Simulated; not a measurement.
System: SnO (wurtzite type before relaxing), space group P6_3mc, 4 atoms in the cell, relaxed with r2SCAN; a = 3.298 Å, c = 9.216 Å (hexagonal axes). Starting point: PBE, built-in PAW set, no spin polarisation, no spin-orbit coupling, 6×6×2 k mesh, 420 eV cutoff, fixed occupations. Many-body step: G0W0 with empty bands 141, screening cutoff 80 eV and frequency treatment contour deformation.

In PBE the smallest gap over these k points is 1.42 eV, with direct gaps of 1.68 eV at M, 2.20 eV at K and 2.44 eV at Γ.

What does G0W0 give?

Answer. Over the k points that were corrected, the smallest gap goes from 1.42 eV in PBE (K to Γ) to 1.99 eV in G0W0 (K to Γ), a change of +0.57 eV (+40 %). Counted from the valence top, the lowest empty level moves by +0.71 eV at M, +0.75 eV at K and +0.57 eV at Γ; over the 12 points that were corrected the shifts run from +0.57 to +0.81 eV: a spread of 0.24 eV on a mean of 0.74 eV, so one scissor shift describes this level only roughly. The top filled level also moves against the valence top, by +0.18 eV at (0.00, 0.17, 0.00). The quasiparticle weight (renormalisation factor) lies between 0.66 and 0.78 for the top filled and first empty levels.

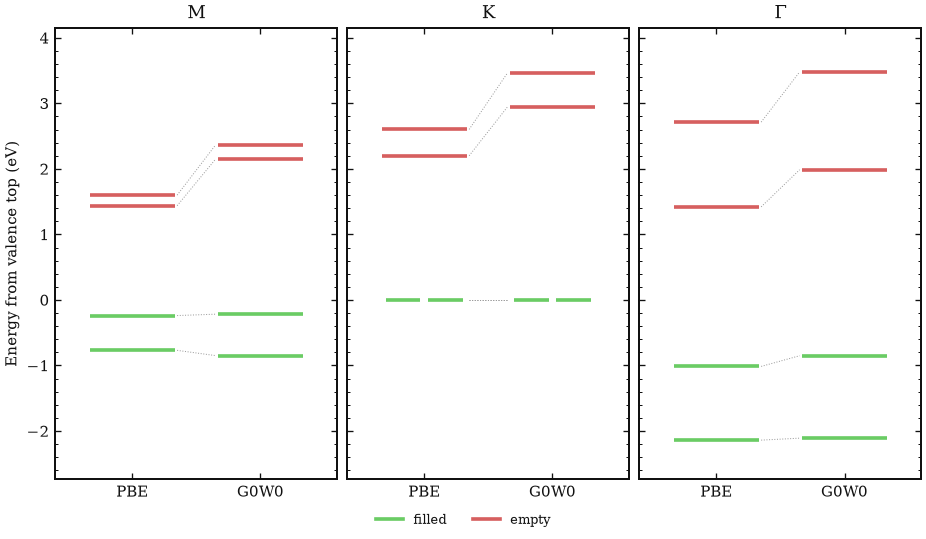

Levels at M, K and Γ in PBE and in G0W0, each set counted from its own valence top.

```
k point  PBE direct gap (eV)  G0W0 direct gap (eV)
      M                 1.68                  2.37
      K                 2.20                  2.95
      Γ                 2.44                  2.84
```

The k mesh is thin for GW. The usual form of SnO is litharge (tetragonal). Bands, cutoffs and mesh are finite, so these values aren't at the basis limit.

The run behind this (4 atoms in its input) took 74 s of wall time on 2 threads of Arm Neoverse V1, with a peak memory of 0.5 GiB. Launch command: `dft run input.yaml --threads 2 --pin off --max-ram 3686MiB --backend cpu --events-out ev --progress --plain --runs-dir out`. The host was shared, so the time is rough. The program was a development build.
